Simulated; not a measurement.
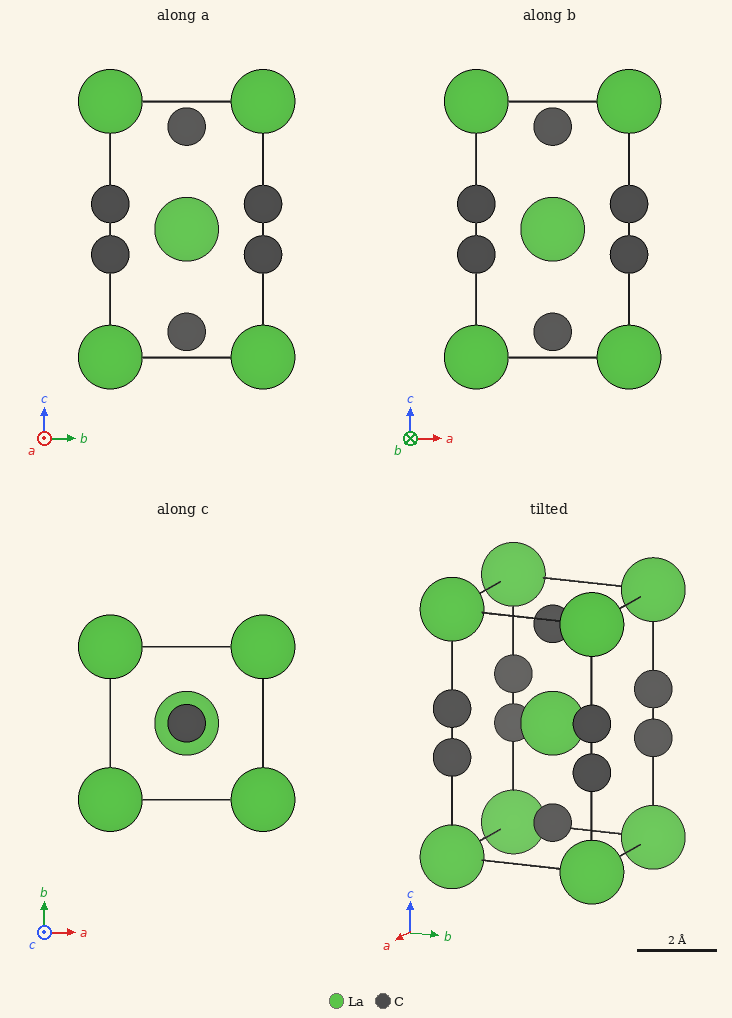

View along the a axis, along the b axis, along the c axis and slightly off an axis, drawn as a spheres-only model. The parallelepiped is the conventional unit cell.

Lattice parameters: a = 3.892 Å, b = 3.892 Å, c = 6.516 Å, α = 90.00°, β = 90.00°, γ = 90.00°. Put a along x and b in the xy plane.

Question: Write down what is shown as a POSCAR file, with free fractional coordinates to two decimals.

Answer:
```
La C
1.0
     3.892    0.000    0.000
     0.000    3.892    0.000
     0.000    0.000    6.516
La C
2 4
Direct
  0.00 0.00 0.00
  0.50 0.50 0.50
  0.00 0.00 0.40
  0.50 0.50 0.10
  0.50 0.50 0.90
  0.00 0.00 0.60
```

Origin of the cell: a structure type known for this compound. It was relaxed at fixed volume with DFT r2SCAN, scalar-relativistic, plane waves, PAW.

At this level of theory the cell isn't at rest (compressed, at 4 GPa), so its distances can differ from those at equilibrium, the more so the softer the solid.

Timing: a run of the r2SCAN fixed-volume relaxation behind this (3 atoms in its input) took 44 s on 2 threads of Intel Xeon Platinum 8259CL (Skylake/Cascade Lake), with a peak memory of 0.67 GiB. The host was shared with other jobs. The program was a development build.
